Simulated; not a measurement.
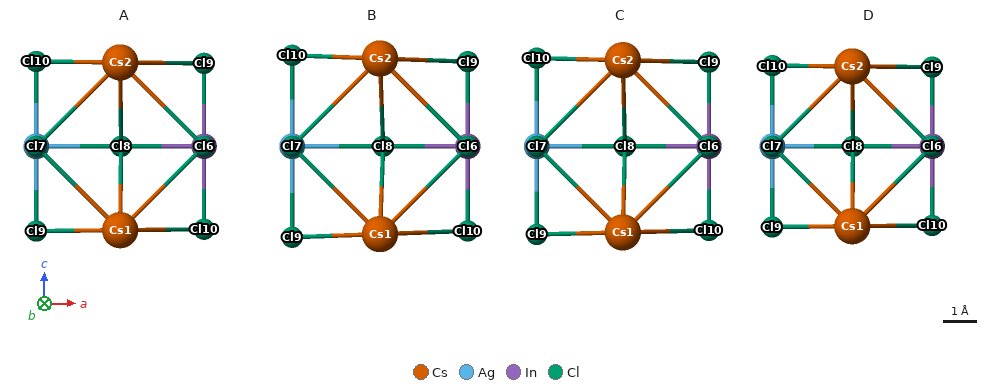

4 geometries from one relaxation of solid Cs₂InAgCl₆ (a generated structure, set up in Fm-3m), in shuffled order. The picture is a ball-and-stick view of the atoms within 4.2 Å of the atom that moves most (axes of the conventional cell (4 times the calculation's cell)), seen along the b axis. Lengths and directions refer to the drawn axes.

Method: DFT, PBE, plane waves, PAW. (plane-wave cutoff 420 eV; k-point mesh 4 × 4 × 4; occupations fermi dirac; smearing width 0.02 eV; no spin polarisation; cell and atoms relaxed; force threshold 0.005 eV/Å)

### Order the frames from highest to lowest energy.

D, A, C, B. They are steps 0, 1, 2, 8, at +264 meV per atom, +54.3 meV per atom, +9.9 meV per atom relative to the last. The largest moves relative to the cell, 0.071 Å, are those of Cl atoms. Cs and In and Ag stay in place. Cell: a = b = c 9.705 → 10.663 Å (+9.9 %). Volume +32.6 %. Among the contacts that change: Cl–Cs 3.431 → 3.771 Å, Ag–Cl 2.449 → 2.762 Å, Cl–In 2.404 → 2.570 Å. Bond angles that change, for instance: Cs–Cl–Cs 179.2° → 177.1°. The space group stays Fm-3m (No. 225). After 6 accepted moves (8 points after the start) the energy has fallen by 264 meV per atom. Largest force component: 0.08 eV/Å at the start, 0.00013 eV/Å at the end. Pressure: 15.36 GPa at the start and 0.01 GPa at the end. The SCF was repeated twice at an unchanged geometry on a basis and grid sized afresh for the cell, which shifted the energy by 1.6 meV per atom at most. The run took 19 s on 4 threads of Intel(R) Xeon(R) Platinum 8488C (Sapphire Rapids), on a shared host, peak memory 0.91 GiB.
